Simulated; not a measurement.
## Energy of P along an even scaling of the cell

System: P (Pm-3m, 1 atom in the cell).
Method: DFT, revPBE, plane waves (420 eV) with PAW, scalar-relativistic, no spin polarisation.

The 5 runs differ only in the geometry, by an even scaling of the cell at fixed fractional positions.

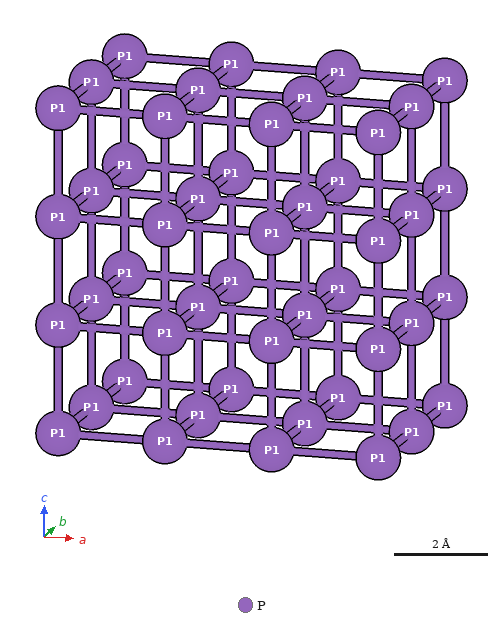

Figure 1. The structure of run 3 (ball-and-stick view of the cell of the calculation, repeated 3 × 2 × 3, seen slightly off an axis; atoms are numbered from 1 in the order of the input).

### Input of run 3
```yaml
crystal:
  lattice:
    - [2.4196212872, 0.0, 0.0]
    - [0.0, 2.4196212872, 0.0]
    - [0.0, 0.0, 2.4196212872]
  atoms:
    - { symbol: P, position: [0.0, 0.0, 0.0] }
hamiltonian:
  xc: revpbe
  pseudopotentials:
    kind: paw
    paw:
      P: "pseudopotentials/P.paw"
basis:
  ecutwfc: 420
  fft_grid_basis: typed
kpoints:
  mp_grid: { grid: [14, 14, 14], shift: [0, 0, 0] }
magnetization:
  spin_polarized: false
scf:
  occupations: { method: fermi_dirac, width: 0.1 }
  lower_state_search: "off"
output:
  stress: true
```

Lattice vectors (Å) and fractional positions of run 3:
```
   2.419621    0.000000    0.000000
   0.000000    2.419621    0.000000
   0.000000    0.000000    2.419621
P   0.000000  0.000000  0.000000
```

Run 2 differs from it as follows:
```diff
-    - [2.4196212872, 0.0, 0.0]
-    - [0.0, 2.4196212872, 0.0]
-    - [0.0, 0.0, 2.4196212872]
+    - [2.3855375741, 0.0, 0.0]
+    - [0.0, 2.3855375741, 0.0]
+    - [0.0, 0.0, 2.3855375741]
```

### Results, with one run withheld

| run | volume per atom (Å³) | free energy per atom, from the lowest run given (meV) | pressure (GPa) |
| --- | --- | --- | --- |
| 1 | 12.985 | 96.61 | 19.85 |
| 2 | 13.576 | ? | ? |
| 3 | 14.166 | 7.69 | 5.53 |
| 4 | 15.346 | 0.00 | −2.89 |
| 5 | 16.527 | 45.50 | −9.03 |

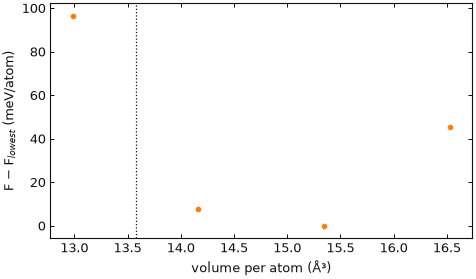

Figure 2. Free energy per atom of the runs given; the dotted line marks run 2.

Estimate the energy of run 2 from the others.

A quadratic polynomial in V^(−2/3) (the Birch–Murnaghan form), fitted to the 4 runs given, misses them by at most 0.25 meV per atom. With x = V^(−2/3) − 0.16697 Å⁻², it reads F = −3.4816 + 1408.5 x + 4.0705e+05 x² (meV per atom). At run 2 it gives 40.00 meV per atom, and the run itself gives 38.94. The slope of the fit gives a pressure −dF/dV of 11.79 GPa there, and the run prints 11.75 GPa. The fit has its minimum at 14.888 Å³ per atom, where V d²F/dV² gives 106 GPa: the bulk modulus at this level, since symmetry fixes the shape and the positions.

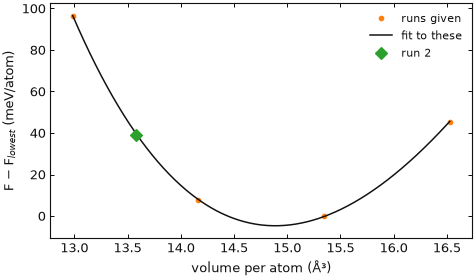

Figure 3. The fit and the withheld run.

### Output, shortened to warnings, some set-up lines, iterations and results (run 2)
```
Basis set: ecut = 420 eV, 251 PW (Γ)
Symmetry: 48 space group operations
k-points: 120 of 2744
Initial density: superposition of atomic densities (neutral atoms: chi_scale 0, normalization atom), corrected by the library's trained network
[...]
SCF iter   1: F=—  HF=-757.833004 eV  |F-HF|=—  |Δ(HF+E_count)|=         —  Δρ=3.76e-3  dr2=9.21e-4  ethr=1.77e-3  ⟨swp⟩=5.9  Hψ=7618  notcnv=0
SCF iter   2: F=—  HF=-757.833082 eV  |F-HF|=—  |Δ(HF+E_count)|=   7.72e-5  Δρ=1.86e-3  dr2=2.16e-4  ethr=1.84e-5  ⟨swp⟩=1.5  Hψ=1893  notcnv=0
SCF iter   3: F=—  HF=-757.833130 eV  |F-HF|=—  |Δ(HF+E_count)|=   4.85e-5  Δρ=1.53e-4  dr2=3.62e-6  ethr=4.32e-6  ⟨swp⟩=1.5  Hψ=887  notcnv=0
SCF iter   4: F=—  HF=-757.833129 eV  |F-HF|=—  |Δ(HF+E_count)|=   1.48e-6  Δρ=6.01e-5  dr2=5.54e-7  ethr=7.23e-8  ⟨swp⟩=1.8  Hψ=1022  notcnv=0
SCF iter   5: F=-757.833128 eV  HF=-757.833128 eV  |F-HF|=3.23e-9  |Δ(HF+E_count)|=   1.41e-7  Δρ=4.18e-6  dr2=1.06e-9  ethr=1.11e-8  ⟨swp⟩=2.0  Hψ=1109  notcnv=0
SCF iter   6: F=-757.833128 eV  HF=-757.833128 eV  |F-HF|=9.22e-11  |Δ(HF+E_count)|=   3.74e-9  Δρ=1.27e-6  dr2=2.71e-10  ethr=2.13e-11  ⟨swp⟩=1.2  Hψ=2338  notcnv=0
SCF 1 converged in 6 iterations: F = -757.833128 eV  dr2 = 2.71e-10
SCF converged after 6 iterations
Free energy (F): -757.833128 eV
Harris-Foulkes:  -757.833128 eV  (|F-HF|=9.22e-11)
Internal energy: -757.821850 eV  (E = F + TS)
E sigma→0 (E₀):  -757.827489 eV
Entropy (-TS):   -0.011279 eV (-11.279 meV/atom)
Fermi energy:    12.207930 eV
--- Per-component energies (eV) ---
  E_band       = 25.907781
  E_kinetic    = 73.334474
  E_local      = -20.668328  (includes V_loc(G=0)·N_el)
  E_nonlocal   = 32.872831
  E_hartree    = 5.088007
  E_xc         = -62.886106
  E_vxc        = -62.662127  (∫ρ·V_xc dr)
  E_paw        = -571.457168  (= ΣΔE_a)
  E_vpaw       = -7.145154  (= ΣTr[D̂ρ^β])
  E_aug_tail   = 0.000003  (compensation charges beyond the density's cutoff)
  E_ewald      = -214.082133
  E_core_change = -0.023431  (= ΣΔE_core)
  E_smearing   = -0.011279  (= −TS)
  E_closure    = 0.000000  (closes the sum)
  Σ components = -757.833128   (vs F -757.833128, Δ=0.00e0)
--- Stress (GPa, compression-positive) ---
       11.753698       0.000000       0.000000
       -0.000000      11.753698       0.000000
        0.000000       0.000000      11.753698
  P = ⅓ Tr σ = 11.7537 GPa (117.537 kbar)
```

Time and hardware: 5 timed runs behind this (revPBE equation of state) needed 0.54 to 0.65 s of wall time each (median 0.61 s), on 2 threads of Arm Neoverse V1. The hosts were shared with other jobs. The program was a development build.
